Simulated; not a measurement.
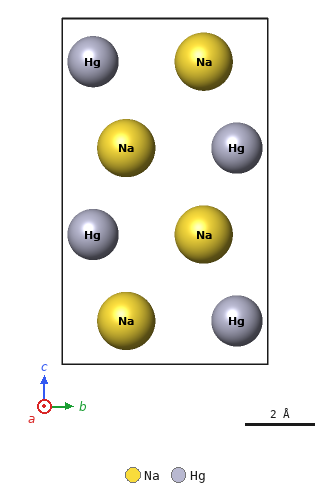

The structure (spheres-only view of the cell of the calculation, along the a axis).

**Single-point calculation, with input and output: NaHg**

The run: single-point calculation of NaHg (Cmcm, 8 atoms in the cell). Method and program: DFT PBE, scalar-relativistic, plane waves, PAW, no spin polarisation.

The structure was made by a generator, so it may or may not be a known phase.

## The input
```yaml
crystal:
  lattice:
    - [-3.6486402, 0.0, 0.0]
    - [1.8243201, -5.9912262, 0.0]
    - [0.0, 0.0, 10.0641664]
  atoms:
    - { symbol: Na, position: [0.3441, 0.6882, 0.375] }
    - { symbol: Na, position: [0.3441, 0.6882, 0.875] }
    - { symbol: Na, position: [0.6559, 0.3118, 0.125] }
    - { symbol: Na, position: [0.6559, 0.3118, 0.625] }
    - { symbol: Hg, position: [0.075226, 0.150452, 0.375] }
    - { symbol: Hg, position: [0.075226, 0.150452, 0.875] }
    - { symbol: Hg, position: [0.924774, 0.849548, 0.125] }
    - { symbol: Hg, position: [0.924774, 0.849548, 0.625] }
basis:
  ecutwfc: 420
kpoints:
  mp_grid: { grid: [6, 6, 2] }
hamiltonian:
  xc: pbe
scf:
  occupations: { method: gaussian, width: 0.2 }
  lower_state_search: "off"
output:
  forces: true
  stress: true
  eigenvalues: true
```

Run as:
```bash
dft run input.yaml --threads 1 --pin off --max-ram 3072MiB --backend cpu --events-out ev --progress --plain --runs-dir out
```

## Log
```
Engine: dft, x86_64-unknown-linux-gnu
Pseudopotentials: kind: paw
Pseudopotential: Na, paw, valence charge 9, recommended cutoff 420 eV (normal), Na.paw
Pseudopotential: Hg, paw, valence charge 20, recommended cutoff 420 eV (normal), Hg.paw
Functional definition: PBE
  parameter kappa = 0.804
  parameter beta = 0.06672455060314922
  exchange = pbe_x(kappa = kappa, mu = beta*pi^2/3)
  correlation = pbe_c(beta = beta)
Crystal: 8 atoms, lattice volume = 220.001 Å³
Basis set: ecut = 420 eV, 4291 PW (Γ), exchange–correlation on 50×90×144 points (8 copies of the dense FFT grid, shifted against one another)
Bands: 70, of which v1, the nominal top of the filled ones, is band 58 counted from 1 (57 counted from 0)
Symmetry: 16 space group operations
Space group: Cmcm (ITA 63), of the structure as read, at distance tolerance 6.0e-5 Å
k-points: 26 of 72
Non-local potential: Na, projectors of the file, l = 0: 3, l = 1: 2, l = 2: 1
Non-local potential: Hg, projectors of the file, l = 0: 3, l = 1: 2, l = 2: 2, l = 3: 1
PAW form: soft (Blöchl's): semilocal exchange-correlation on the pseudo side does not see the compensation charge
PAW one-centre angular grid: Na, 110 points (default); XC on 64 Gauss nodes
PAW one-centre angular grid: Hg, 590 points (default); XC on 64 Gauss nodes
Initial density: superposition of atomic densities (neutral atoms: chi_scale 0, normalization atom), corrected by the library's trained network
Initial wavefunctions: pseudopotential atomic-orbital guess
Functional: x = pbe(κ = 0.804, μ = 0.2195149727645171), c = pbe(β = 0.06672455060314922)
SCF iter   1: F=—  HF=-61201.473053 eV  |F-HF|=—  |Δ(HF+E_count)|=         —  Δρ=9.95e-4  dr2=6.70e-3  ethr=1.77e-3  ⟨swp⟩=7.2  Hψ=6544  notcnv=0
preconditioner: auto → Kerker (q_TF=auto, 2.452 Å⁻¹)  [metal: Δε(μ)=0.100 eV  Ē_g=9.672 eV  σ=0.200 eV  W_gap=0.26  n_scr=62 (ndim 8)  ℏωp=18.1 eV  f_vac=0.010  D(μ)=2.85/eV (n_scr^D=10)]
SCF iter   2: F=—  HF=-61201.475548 eV  |F-HF|=—  |Δ(HF+E_count)|=   2.49e-3  Δρ=6.98e-4  dr2=4.36e-3  ethr=5.77e-6  ⟨swp⟩=2.0  Hψ=2773  notcnv=0
SCF iter   3: F=—  HF=-61201.474870 eV  |F-HF|=—  |Δ(HF+E_count)|=   6.78e-4  Δρ=2.30e-4  dr2=5.40e-4  ethr=3.76e-6  ⟨swp⟩=2.0  Hψ=1813  notcnv=0
SCF iter   4: F=—  HF=-61201.474791 eV  |F-HF|=—  |Δ(HF+E_count)|=   7.94e-5  Δρ=1.32e-4  dr2=8.73e-5  ethr=4.66e-7  ⟨swp⟩=2.3  Hψ=2341  notcnv=0
SCF iter   5: F=—  HF=-61201.474831 eV  |F-HF|=—  |Δ(HF+E_count)|=   4.07e-5  Δρ=6.19e-5  dr2=1.42e-5  ethr=7.53e-8  ⟨swp⟩=2.0  Hψ=2386  notcnv=0
SCF iter   6: F=—  HF=-61201.474830 eV  |F-HF|=—  |Δ(HF+E_count)|=   1.76e-6  Δρ=2.17e-5  dr2=1.53e-6  ethr=1.23e-8  ⟨swp⟩=2.3  Hψ=2719  notcnv=0
SCF iter   7: F=—  HF=-61201.474830 eV  |F-HF|=—  |Δ(HF+E_count)|=   2.74e-7  Δρ=7.94e-6  dr2=2.12e-7  ethr=1.32e-9  ⟨swp⟩=2.0  Hψ=2698  notcnv=0
SCF iter   8: F=-61201.474830 eV  HF=-61201.474830 eV  |F-HF|=1.02e-8  |Δ(HF+E_count)|=   6.53e-8  Δρ=3.14e-6  dr2=4.27e-8  ethr=8.62e-11  ⟨swp⟩=9.3  Hψ=7358  notcnv=0
SCF 1 converged in 8 iterations: F = -61201.474830 eV  dr2 = 4.27e-8
  greatest PAW one-centre occupation: 1.000 electrons in one spin orbital (limit 2), on the Hg atom at site 7 (counted from 0), in its partial waves of l = 0
SCF converged after 8 iterations
Free energy (F): -61201.474830 eV
Harris-Foulkes:  -61201.474830 eV  (|F-HF|=1.02e-8)
Internal energy: -61201.417624 eV  (E = F + TS)
E sigma→0 (E₀):  -61201.446227 eV
Entropy (-TS):   -0.057206 eV (-7.151 meV/atom)
Fermi energy:    7.798594 eV
--- Per-component energies (eV) ---
  E_band       = -2880.538538
  E_kinetic    = 2900.440406
  E_local      = -18315.350650  (includes V_loc(G=0)·N_el)
  E_nonlocal   = 746.320440
  E_hartree    = 7483.912460
  E_xc         = -1038.771644
  E_vxc        = -1250.760370  (∫ρ·V_xc dr)
  E_paw        = -40830.758078  (= ΣΔE_a)
  E_vpaw       = -1929.016624  (= ΣTr[D̂ρ^β])
  E_aug_tail   = 0.003574  (compensation charges beyond the density's cutoff)
  E_ewald      = -12147.214132
  E_smearing   = -0.057206  (= −TS)
  E_closure    = -0.000000  (closes the sum)
  Σ components = -61201.474830   (vs F -61201.474830, Δ=0.00e0)
--- Forces (eV/Å), atoms counted from 1 ---
  atom   1  Na     0.00000000     0.01888675     0.00000000
  atom   2  Na     0.00000000     0.01888675     0.00000000
  atom   3  Na     0.00000000    -0.01888675     0.00000000
  atom   4  Na     0.00000000    -0.01888675     0.00000000
  atom   5  Hg     0.00000000    -0.01918909    -0.00000000
  atom   6  Hg     0.00000000    -0.01918909     0.00000000
  atom   7  Hg     0.00000000     0.01918909     0.00000000
  atom   8  Hg     0.00000000     0.01918909    -0.00000000
  max |Σ_I F_I| component: 2.78e-17 eV/Å
--- Stress (GPa, compression-positive) ---
        0.118848       0.000000       0.000000
       -0.000000       0.192283       0.000000
        0.000000       0.000000      -0.383269
  P = ⅓ Tr σ = -0.0240 GPa (-0.240 kbar)
--- Band table (eV; the first three rows and the last of 26) ---
  k-point 0: bands = ["-107.4299", "-107.4295", "-107.4295", "-107.4291", "-55.8792", "-55.8760", "-55.8760", "-55.8712", "-55.8620", "-55.8596", "-55.8596", "-55.8590", "-55.8450", "-55.8439", "-55.8439", "-55.8427", "-44.8999", "-44.8994", "-44.8994", "-44.8990", "-16.8265", "-16.8265", "-16.8265", "-16.8255", "-16.8175", "-16.8155", "-16.8155", "-16.8154", "-16.8154", "-16.8154", "-16.8148", "-16.8131", "0.1900", "0.2160", "0.2178", "0.2178", "0.3041", "0.5171", "0.5171", "0.6194", "0.6278", "0.6585", "0.6790", "0.6790", "0.7939", "0.8775", "0.8775", "0.9427", "1.0408", "1.0408", "1.0538", "1.0546", "1.1281", "2.4768", "2.4768", "4.7134", "7.0853", "7.8161", "7.8161", "7.9767", "9.2673", "9.2673", "10.0280", "12.7542", "13.0955", "13.3520", "13.4717", "13.8970", "14.8363", "14.8363"]
  k-point 1: bands = ["-107.4297", "-107.4297", "-107.4292", "-107.4292", "-55.8784", "-55.8784", "-55.8728", "-55.8728", "-55.8612", "-55.8612", "-55.8590", "-55.8590", "-55.8447", "-55.8447", "-55.8430", "-55.8430", "-44.8997", "-44.8997", "-44.8991", "-44.8991", "-16.8269", "-16.8269", "-16.8256", "-16.8256", "-16.8169", "-16.8169", "-16.8154", "-16.8154", "-16.8152", "-16.8152", "-16.8138", "-16.8138", "0.1372", "0.1372", "0.2582", "0.2582", "0.4774", "0.4774", "0.6119", "0.6119", "0.6449", "0.6449", "0.6541", "0.6541", "0.7479", "0.7479", "0.9809", "0.9809", "1.0458", "1.0458", "1.0613", "1.0613", "1.3625", "1.3625", "4.0370", "4.0370", "7.2728", "7.2728", "7.4640", "7.4640", "10.3615", "10.3615", "10.7672", "10.7672", "12.7014", "12.7014", "13.8685", "13.8685", "15.4738", "15.4738"]
  k-point 2: bands = ["-107.4299", "-107.4295", "-107.4295", "-107.4291", "-55.8792", "-55.8760", "-55.8760", "-55.8712", "-55.8620", "-55.8596", "-55.8596", "-55.8590", "-55.8450", "-55.8439", "-55.8439", "-55.8427", "-44.8999", "-44.8994", "-44.8994", "-44.8990", "-16.8271", "-16.8271", "-16.8264", "-16.8251", "-16.8175", "-16.8159", "-16.8154", "-16.8154", "-16.8151", "-16.8151", "-16.8150", "-16.8131", "0.1956", "0.2162", "0.2162", "0.2238", "0.3107", "0.5183", "0.5183", "0.6206", "0.6504", "0.6578", "0.6802", "0.6802", "0.7915", "0.8722", "0.8722", "0.9451", "1.0392", "1.0392", "1.0546", "1.0993", "1.1170", "2.5535", "2.5535", "4.2973", "7.0956", "7.0956", "7.5619", "8.0841", "10.1917", "10.2611", "10.2611", "11.9874", "12.0725", "13.3349", "14.6331", "14.7980", "14.7980", "14.8225"]
  k-point 25: bands = ["-107.4297", "-107.4297", "-107.4292", "-107.4292", "-55.8782", "-55.8782", "-55.8726", "-55.8726", "-55.8610", "-55.8610", "-55.8588", "-55.8588", "-55.8476", "-55.8476", "-55.8459", "-55.8459", "-44.8985", "-44.8985", "-44.8985", "-44.8985", "-16.8416", "-16.8416", "-16.8413", "-16.8413", "-16.8187", "-16.8187", "-16.8181", "-16.8181", "-16.8169", "-16.8169", "-16.8168", "-16.8168", "0.2022", "0.2022", "0.3266", "0.3266", "0.3708", "0.3708", "0.4490", "0.4490", "0.5581", "0.5581", "0.7614", "0.7614", "0.8653", "0.8653", "0.9151", "0.9151", "1.2086", "1.2086", "1.2521", "1.2521", "3.5237", "3.5237", "5.6207", "5.6207", "6.6225", "6.6225", "8.0071", "8.0071", "9.0841", "9.0841", "9.8333", "9.8333", "11.2447", "11.2447", "12.1953", "12.1953", "13.2278", "13.2278"]
```

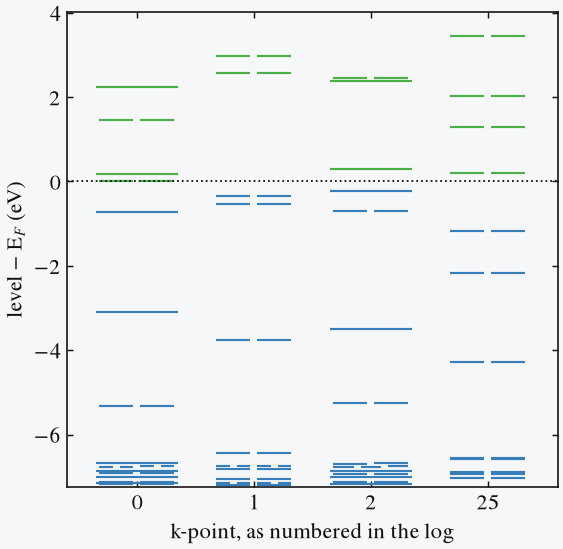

Kohn–Sham levels near the Fermi level (dotted) at the few k-points that the log prints; levels within 0.02 eV of each other stand side by side. The system is metallic on the full mesh.

## Key numbers

- outcome: converged
- space group (tolerance 0.01 Å): Cmcm (63)
- electrons treated: 116
- free energy: −61201.4748 eV
- Fermi energy: 7.799 eV
- gap on the k-point mesh: none (metallic)
- pressure: −0.02 GPa
- largest force (length of the vector): 0.019 eV/Å
- hardware: 1 thread of Intel Xeon @ 2.50GHz (Skylake/Cascade Lake), 12 GiB of memory available, shared host
- wall time: 16 s
- peak memory: 0.65 GiB

## Remarks

Spin–orbit coupling is left out, which matters for Hg.
